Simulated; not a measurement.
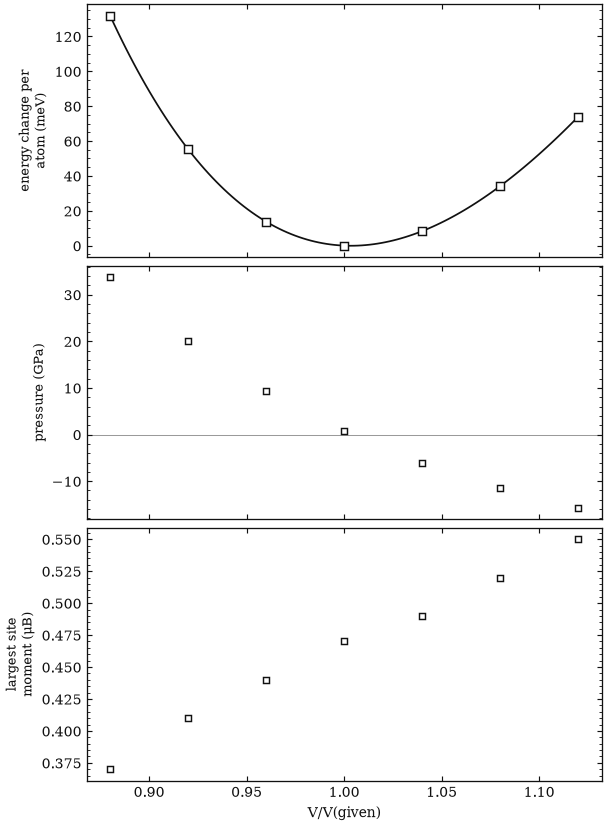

The plot gives the computed energy change per atom, pressure and largest site moment against V/V(given) for Ni, space group Pm-3m (No. 221).

Cell as given: a = 3.192 Å, b = 3.192 Å, c = 3.192 Å, α = 60.00°, β = 60.00°, γ = 60.00°; 2 atoms.

How it was computed, with an electronic-structure code: plane-wave DFT, scalar-relativistic PAW made under PBE with cores redone for the functional, no dispersion; the given relaxed cell is scaled uniformly, energy at zero smearing counts from the unscaled cell, pressure at the given Fermi-Dirac smearing is positive in compression. Level: LDA, spin-polarised. The state reached is ferromagnetic.

- wave cutoff: 420 eV
- smearing width: 0.05 eV
- k mesh: 14×14×14

V(given) is 11.50 Å³/atom.

Tabulate the plotted points.

| V/V(given) | energy change per atom (meV) | pressure (GPa) | largest site moment (μB) |
| --- | --- | --- | --- |
| 0.88 | 132 | 33.69 | 0.37 |
| 0.92 | 55 | 20.13 | 0.41 |
| 0.96 | 14 | 9.34 | 0.44 |
| 1.00 | 0 | 0.76 | 0.47 |
| 1.04 | 8 | −6.06 | 0.49 |
| 1.08 | 34 | −11.44 | 0.52 |
| 1.12 | 74 | −15.65 | 0.55 |

Limits of the calculation: search for a lower magnetic state is off.

Run times: 7 timed runs behind this (inputs of 2 atoms) took 3.6 to 4.6 s of wall time each (median 3.8 s), on 2 threads (processor not recorded). The program was a development build.
